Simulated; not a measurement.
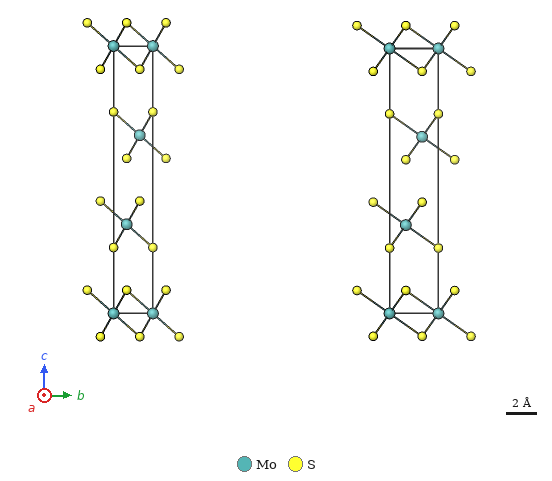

Two geometries of crystalline MoS₂ (built on the CdCl2 (3R octahedral) bulk type), drawn at one scale. One is the start of a relaxation, the other its converged end. A ball-and-stick model of the conventional cell (3 times the calculation's cell), seen along the a axis. Lengths and directions refer to the drawn axes.

Theory: DFT, PBEsol, plane waves, PAW. Set-up: plane-wave cutoff 420 eV; k-point mesh 6 × 6 × 6; occupations fermi dirac; smearing width 0.03 eV; no spin polarisation; cell and atoms relaxed; force threshold 0.01 eV/Å; at most 120 steps.

Question: Which of the two is the end point?

Answer: The left one is the relaxed one. The largest moves relative to the cell, 0.009 Å, are those of S atoms. Mo stays in place. The volume changes by −34.6 %, with a = b 3.878 → 3.122 Å (−19.5 %), c 18.207 → 18.374 Å (+0.9 %). Among the contacts that change: Mo–S 2.738 → 2.410 Å. Among the angles between lasting bonds that change: Mo–S–Mo 90.2° → 80.8°, S–Mo–S 89.8° → 99.2°, S–Mo–S 90.2° → 80.8°. The space group stays R-3m (No. 166). The energy falls by 1091 meV per atom in 7 accepted moves (8 points after the start). Largest force component: 2.6 eV/Å at the start, 0.00033 eV/Å at the end. The pressure goes from −23.40 to 0.00 GPa. At 1 point the geometry stayed and the basis and grid were re-selected for the new cell (energy shift of 0.4 meV per atom at most each time). Cost: 11 s on 2 threads of Arm Neoverse V1, with other jobs on the host, peak memory 0.37 GiB.

Limits of the set-up: without a dispersion correction the spacing of layers or molecules that only dispersion holds together is unreliable.
